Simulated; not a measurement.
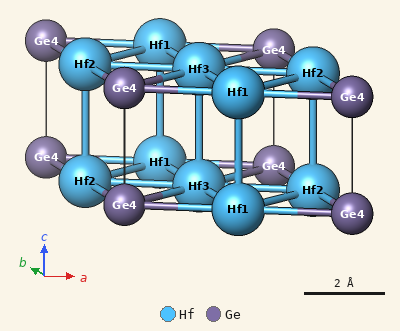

This is the input geometry for a relaxation of a crystal of Hf₃Ge (a generated structure, set up in P6/mmm) (coarse preliminary run). A ball-and-stick model of the cell of the calculation, seen slightly off an axis.

Method: DFT PBE, scalar-relativistic, plane waves, PAW.

Input
```yaml
crystal:
  lattice:
    - [5.7960345657, 0.0, 0.0]
    - [-2.8980172829, 5.0195131752, 0.0]
    - [0.0, 0.0, 2.9974057055]
  atoms:
    - { symbol: Hf, position: [0.5, 0.0, 0.0] }
    - { symbol: Hf, position: [0.0, 0.5, 0.0] }
    - { symbol: Hf, position: [0.5, 0.5, 0.0] }
    - { symbol: Ge, position: [0.0, 0.0, 0.0] }
basis:
  ecutwfc: 420
kpoints:
  mp_grid: { grid: [3, 3, 6] }
hamiltonian:
  xc: pbe
scf:
  occupations: { method: gaussian, width: 0.1 }
  lower_state_search: "off"
output:
  forces: true
  stress: true
  eigenvalues: true
relax:
  adjacent_minimum: "off"
  f_tol: 0.04
  max_steps: 70
  cell: { stress_tol: 0.4 }
```

Run as
```bash
dft run input.yaml --threads 1 --pin off --max-ram 2560MiB --backend cpu --events-out ev --progress --plain --runs-dir out
```

> What does the optimiser find from here?

The atoms keep their places relative to the cell (all moves are under 0.005 Å). The drawn cell changes as follows: a = b 5.796 → 5.863 Å (+1.2 %), c 2.997 → 2.934 Å (−2.1 %); the volume changes by +0.2 %. Some distances before and after: Hf1–Hf1 2.997 → 2.934 Å, Hf1–Hf2 2.898 → 2.931 Å, Hf1–Ge4 2.898 → 2.931 Å. The space group stays P6/mmm (No. 191). Over 2 accepted moves (4 points after the start) the energy falls by 47.8 meV per cell of the calculation. All forces vanish by symmetry, so only the cell relaxes. The pressure goes from 1.08 to 0.17 GPa. The line search rejected the trial step at point 1 of the run, counted from 0. At 1 point the geometry stayed and the basis and grid were re-selected for the new cell (energy shift of 0.1 meV per cell of the calculation at most each time). The run took 21 s on 1 thread of Intel(R) Xeon(R) Processor @ 2.70GHz, on a shared host, peak memory 0.43 GiB.

The structure at the end:

```
CELL_PARAMETERS angstrom
5.86280 0.00000 0.00000
-2.93140 5.07734 0.00000
0.00000 0.00000 2.93433
ATOMIC_POSITIONS crystal
Hf 0.50000 0.00000 0.00000
Hf 0.00000 0.50000 0.00000
Hf 0.50000 0.50000 0.00000
Ge 0.00000 0.00000 0.00000
```

After the run, drawn alike:

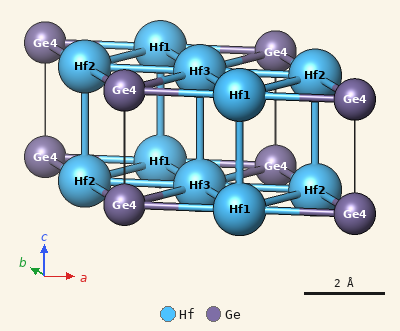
